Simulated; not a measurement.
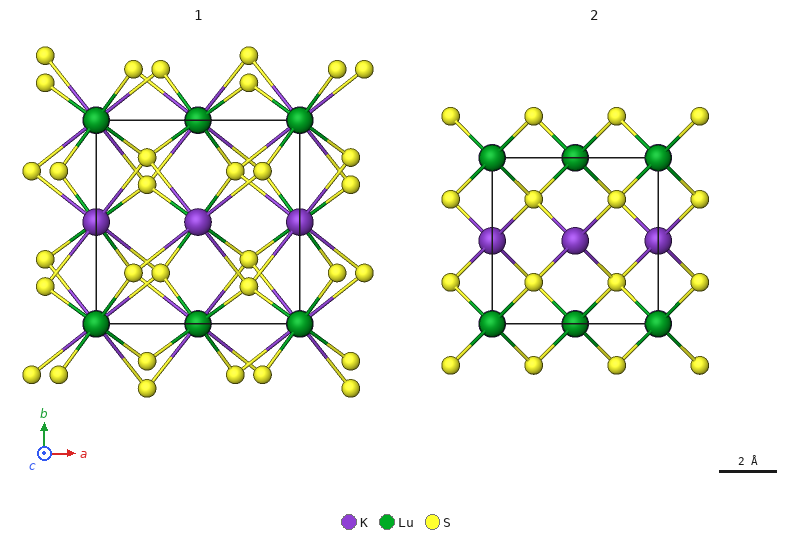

Two geometries of crystalline KLuS₂ (built on the GaCuS2-122 type type), drawn at one scale. One is the start of a relaxation, the other its converged end. A ball-and-stick model of the conventional cell (2 times the calculation's cell), seen along the c axis. Lengths and directions refer to the drawn axes.

Method: DFT, PBEsol, plane waves, PAW. Settings: plane-wave cutoff 420 eV; k-point mesh 6 × 6 × 6; occupations fermi dirac; smearing width 0.03 eV; no spin polarisation; cell and atoms relaxed; force threshold 0.01 eV/Å; at most 120 steps.

### Which one is relaxed?

Structure 1 is the relaxed one. After 11 accepted moves (13 points after the start) the energy has fallen by 544 meV per atom. Largest force component: 2.7 eV/Å at the start, 0.0012 eV/Å at the end. The pressure goes from 13.83 to 0.00 GPa. The SCF was repeated twice at an unchanged geometry on a basis and grid sized afresh for the cell, which shifted the energy by 8.9 meV per atom at most. The largest moves relative to the cell, 0.48 Å, are those of S atoms. Lu and K stay in place. Cell: a = b 5.834 → 7.154 Å (+22.6 %), c 11.549 → 9.586 Å (−17.0 %). Volume +24.8 %. Some distances before and after: K–S 2.518 → 3.126 Å. Among the angles between lasting bonds that change: S–K–S 110.0° → 134.9°, K–S–K 109.2° → 87.1°, K–S–Lu 110.0° → 126.9°. The space group stays I-42d (No. 122). Cost: 3.1 min on 4 threads of Arm Neoverse V1, on a shared host, peak memory 0.79 GiB.
